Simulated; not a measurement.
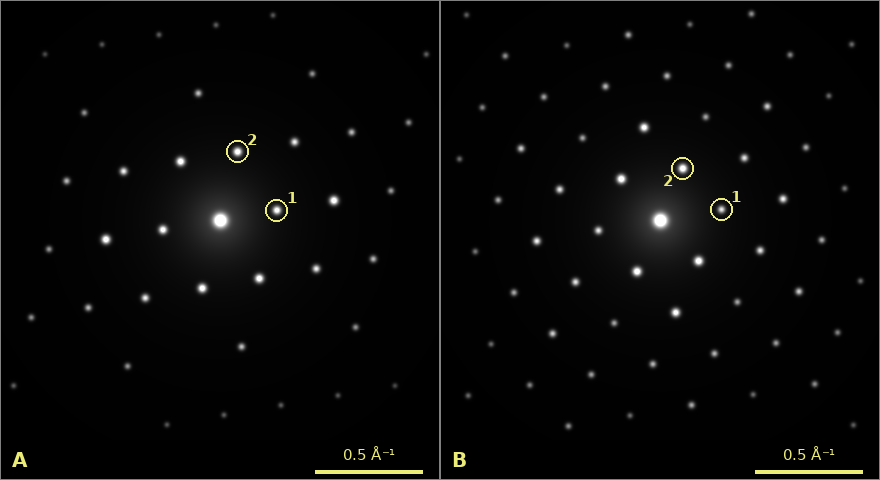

Kinematic electron diffraction patterns (120 kV, B = 0.5 Å², same scale) along [111] of the run's own cell, for the start and the end of one relaxation of LaP with DFT PBE, scalar-relativistic, plane waves, PAW. k mesh 8×8×6. The start is a generated model structure, and the relaxation ends in the nearest stationary point of its symmetry, not necessarily the ground state. Spot 1 is -1 1 0 and spot 2 is -1 0 1 in both.

Start structure:

```
CELL_PARAMETERS angstrom
4.83022 0.00000 0.00000
0.00000 4.83022 0.00000
0.00000 0.00000 6.08648
ATOMIC_POSITIONS crystal
La 0.50000 0.00000 0.23680
La 0.00000 0.50000 0.76320
P 0.00000 0.00000 0.00000
P 0.50000 0.50000 0.00000
```

> Which pattern belongs to the start structure, and which to the relaxed one?

B is the start: its cell gives d(1) = 3.415 Å, d(2) = 3.784 Å and an angle of 56.4°. A is the relaxed structure, with d(1) = 3.689 Å (+8.0 %), d(2) = 3.026 Å (-20.0 %) and 65.8°.

> Name reflections whose intensity changes strongly on relaxation.

0 2 -2 fades out of sight; 1 1 -2 goes from 78 to 18 % of the strongest spot; 3 -1 -2 goes from 22 to 7.4 % of the strongest spot; 2 -2 0 goes from 41 to 100 % of the strongest spot.

> What did the relaxation do to the structure and the energy?

The volume changed by -28.8 % to 25.28 Å³ an atom; with the mean shift removed, the atoms moved by up to 0.43 Å relative to the cell; the space group stayed P4/nmm (No. 129); the free energy fell by 610 meV an atom. Relaxed cell: a = 5.217 Å, b = 5.217 Å, c = 3.715 Å, α = 90.00°, β = 90.00°, γ = 90.00°.

Time and hardware: the PBE cell relaxation behind this (4 atoms in its input) took 2 min of wall time on 2 threads of Arm Neoverse V2, with a peak memory of 0.52 GiB. Command: `dft run input.yaml --threads 2 --pin off --max-ram 2662MiB --backend cpu --events-out ev --progress --plain --runs-dir out`. The host was shared, and the program was a development build.
